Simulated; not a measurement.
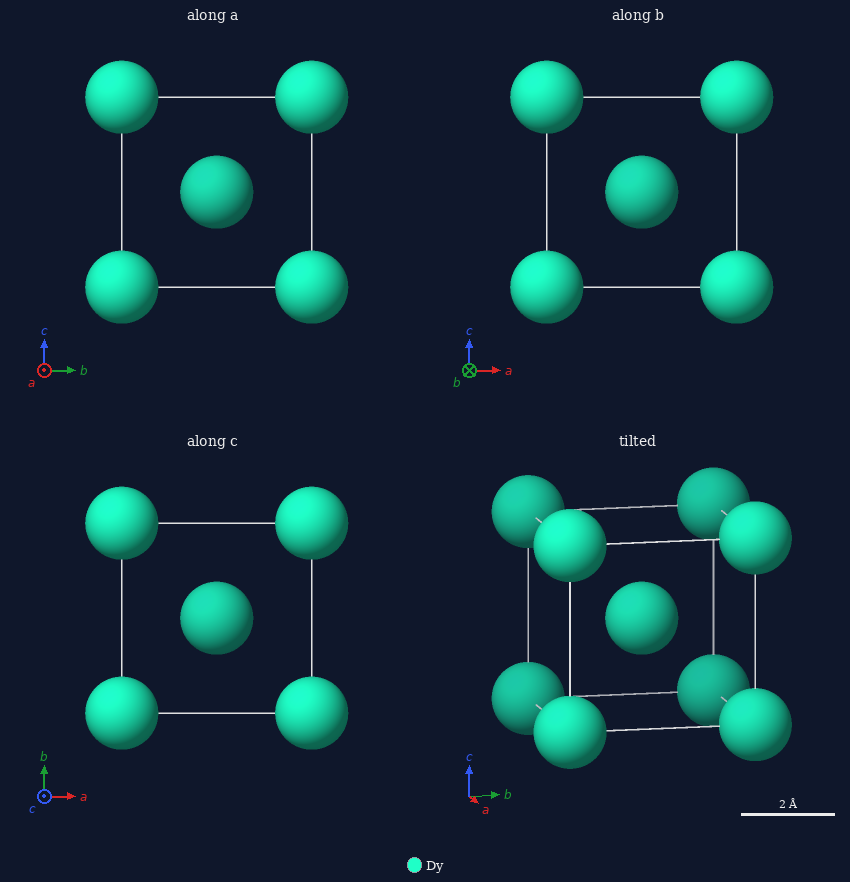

An orthographic spheres-only view of the structure, along the a axis, along the b axis, along the c axis and slightly off an axis. The edges of the conventional unit cell are marked.

Lattice parameters: a = 4.090 Å, b = 4.090 Å, c = 4.090 Å, α = 90.00°, β = 90.00°, γ = 90.00°.

Question: Put the structure into a table of Wyckoff sites.

Answer: Space group Im-3m (No. 229).
```json
{"atom": "Dy", "site": "2a", "x": "0.0000", "y": "0.0000", "z": "0.0000"}
```

Origin of the cell: a structure type filled with this element by a generator (whether the element takes this form wasn't checked). Earlier steps of the study may have refined or changed the cell and positions. It went into a calculation with the program.

Cost: the run behind this took 2.5 min of wall time on one thread (processor not recorded). The program was a development build.
